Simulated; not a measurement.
```xyz
2
Lattice="0.0000 2.9276 2.9276 2.9276 0.0000 2.9276 2.9276 2.9276 0.0000" Properties=species:S:1:pos:R:3 pbc="T T T"
Gd    2.9276    2.9276    2.9276
Se    0.0000    0.0000    0.0000
```

Space group Fm-3m; started from the rocksalt prototype.

All numbers below come from DFT PBE, spin-orbit coupling, plane waves, PAW.

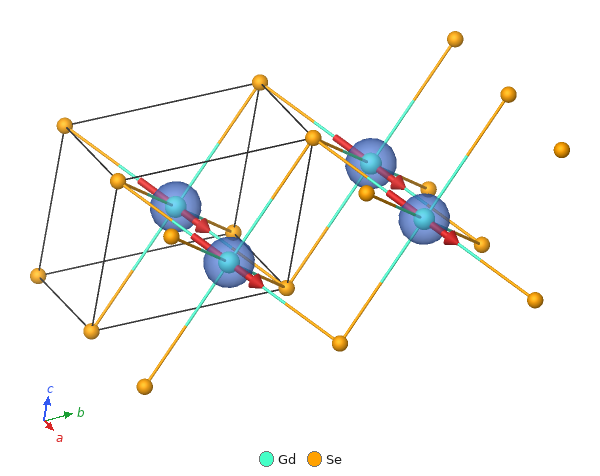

GdSe. Isosurface of the size of the magnetisation density at 4 e/Å³ (blue), with the spin moments of the magnetic sites as arrows; seen slightly off an axis.

In a PAW calculation such maps are meaningful between the atoms, not at the nuclei.

How are the spin moments arranged, and how large are they?

Answer. Spin moments: Gd 6.4 μB. There is one magnetic site in the cell, along [1 1 −1] of the cell.

The run behind this (2 atoms in its input, 2 SCF iterations) took 94 s on 4 threads of Arm Neoverse V1, with a peak memory of 1.4 GiB. The host was shared with other jobs. The program was a development build.
